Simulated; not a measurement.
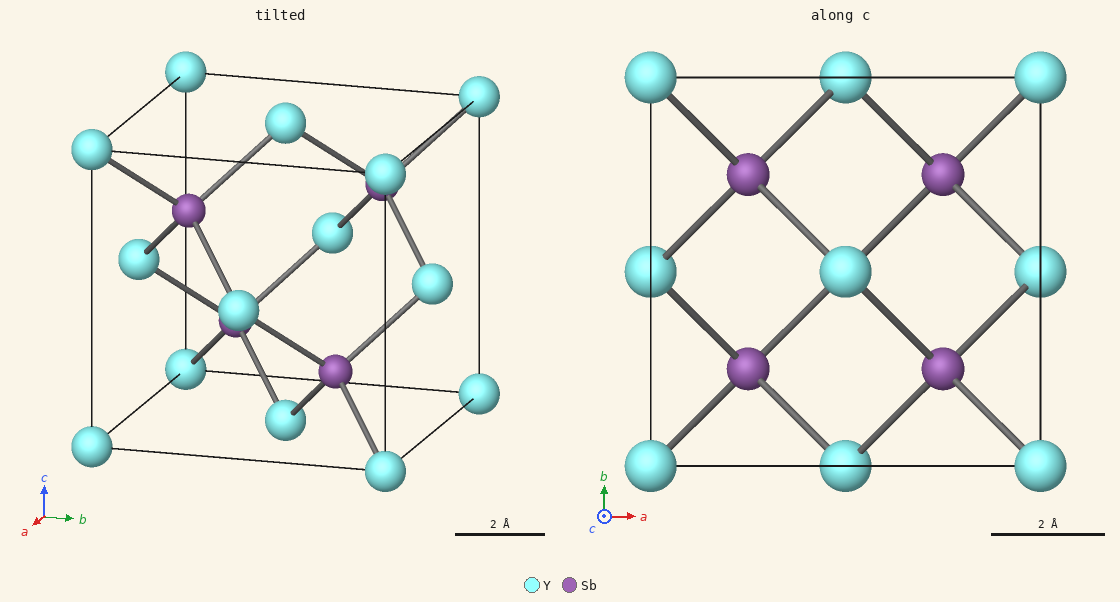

Ball-and-stick representation of a periodic structure, projected slightly off an axis and along the c axis. Thin lines show the drawn cell (a repeat of the simulation cell), with boundary atoms drawn in all their periodic places.

YSb, a = 6.959 Å, b = 6.937 Å, c = 6.937 Å, α = 90.00°, β = 90.00°, γ = 90.00°. Strictly the space group is I-4m2 (No. 119, within 0.01 Å). It is a distorted form of a face-centred cubic structure, space group F-43m (No. 216) within 0.25 Å: zinc blende (sphalerite type). The structure was taken from a structure type filled with these elements by a generator (whether the compound takes this form wasn't checked). The cell was then strained or its atoms displaced on purpose. It went into a calculation with the program.

This one geometry was computed with an electronic-structure code (DFT, plane waves, PAW) at three levels of theory: r2SCAN, PBE and HSE06. It was relaxed with r2SCAN and then strained.

How does the band gap change with the level of theory?

Answer. PBE: a gap of 1.45 eV, direct; r2SCAN: a gap of 1.74 eV, direct; HSE06: a gap of 2.09 eV, direct.

Collect the results in a table.

Answer.
| level | cutoff (eV) | k-mesh of the run's cell | gap (eV) | pressure (GPa) |
| --- | --- | --- | --- | --- |
| r2SCAN | 500 | 6×6×6 | 1.74 | -0.1 |
| PBE | 420 | 6×6×6 | 1.45 | 0.1 |
| HSE06 | 420 | 4×4×4 | 2.09 | -0.1 |

Gaps are taken on the k-mesh, the band path or extra points of each run.

Wall time of the runs with 2 atoms in the input: PBE single point, 1.7 s; r2SCAN single point, 3.4 s; HSE06 single point, 25 s. They ran on 4 threads (processor not recorded). Each time covers all that its run computed. The program was a development build.
